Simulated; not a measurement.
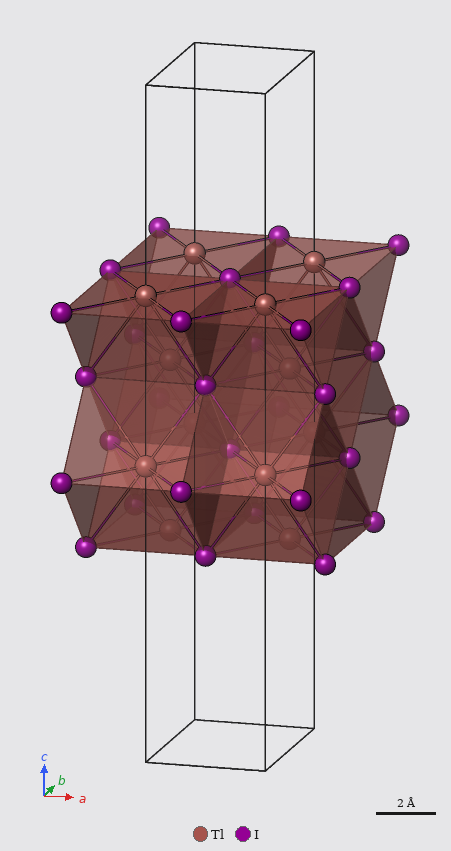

Structure drawing (polyhedral), viewed from the side at a slight tilt. Lines trace the edges of the simulation cell. A few atoms beyond the faces are included.

TlI, a = 4.29 Å, b = 6.06 Å, c = 24.09 Å, α = 90.00°, β = 90.00°, γ = 90.00°.

Setup: DFT PBE, scalar-relativistic, plane waves, PAW; plane waves up to 420 eV, k-points on a 6×5×1 grid, Gaussian smearing of 0.05 eV, no spin polarisation.

Does it come out as a metal, or with a gap?

A semiconductor at this level, with a gap of 1.94 eV on the k-mesh (the true edges may lie between mesh points, so the gap can be somewhat smaller).

The structure was taken from a structure type filled with these elements by a generator (whether the compound takes this form wasn't checked); a slab was cut from it. Earlier steps of the study may have refined or changed the cell and positions. The program was used for an electronic-structure calculation on it.

Timing: the PBE single point behind this (8 atoms in its input) needed 34 s of wall time on 2 threads of Arm Neoverse V1, with a peak memory of 1.1 GiB. The host was shared, so the time is rough. The program was a development build.
